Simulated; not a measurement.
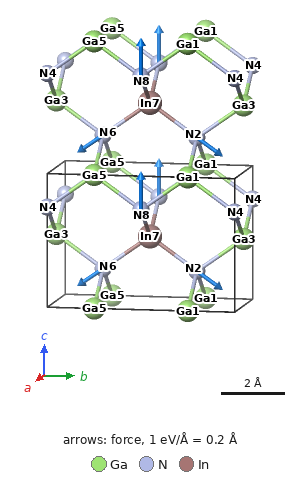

Starting geometry of solid InGa₃N₄ (a generated structure, set up in Pmm2) with the computed forces as blue arrows. A ball-and-stick model of the cell of the calculation, repeated 1 × 1 × 2 with one cell outlined, seen slightly off an axis.

All numbers below come from DFT, PBE, plane waves, PAW. Set-up: plane-wave cutoff 420 eV; k-point mesh 8 × 4 × 6; occupations fermi dirac; smearing width 0.02 eV; no spin polarisation; cell and atoms relaxed; force threshold 0.005 eV/Å.

Question: Is this structure relaxed? If not, where do the atoms go?

Answer: It isn't relaxed: the largest force vector, on N8, is 6.22 eV/Å. The atoms end up moving mostly along the starting forces (cosine between the two patterns 0.95). After 7 accepted moves (9 points after the start) the energy has fallen by 591 meV per atom. Largest force component: 6.2 eV/Å at the start, 0.0031 eV/Å at the end. Pressure: 69.35 GPa at the start and 0.01 GPa at the end. At 2 points the geometry stayed and the basis and grid were re-selected for the new cell (energy shift of 21.8 meV per atom at most each time). N8 moves most relative to the cell: 0.20 Å along +c. Largest moves by element: N 0.20 Å, Ga 0.06 Å. In stays in place. The drawn cell changes as follows: a 3.051 → 3.292 Å (+7.9 %), b 6.103 → 6.621 Å (+8.5 %), c 4.315 → 4.674 Å (+8.3 %); the volume changes by +26.8 %. Near-neighbour distances that change, for instance: N2–In7 1.869 → 2.159 Å, In7–N8 1.869 → 2.144 Å, Ga1–N4 1.869 → 2.002 Å, Ga1–N2 1.869 → 1.983 Å. Bond angles that change, for instance: Ga1–N8–Ga5 109.5° → 121.3°, In7–N8–In7 109.5° → 100.3°, N8–In7–N8 109.5° → 100.3°. The space group stays Pmm2 (No. 25).

The PBE relaxation behind this (8 atoms in its input) took 68 s of wall time on 2 threads of AMD EPYC 7R13 (Zen 3), with a peak memory of 0.71 GiB. The command was `dft run input.yaml --threads 2 --pin off --max-ram 20275MiB --backend cpu --events-out ev --progress --plain --runs-dir out`. The host was shared, so the time is rough. The program was a development build.
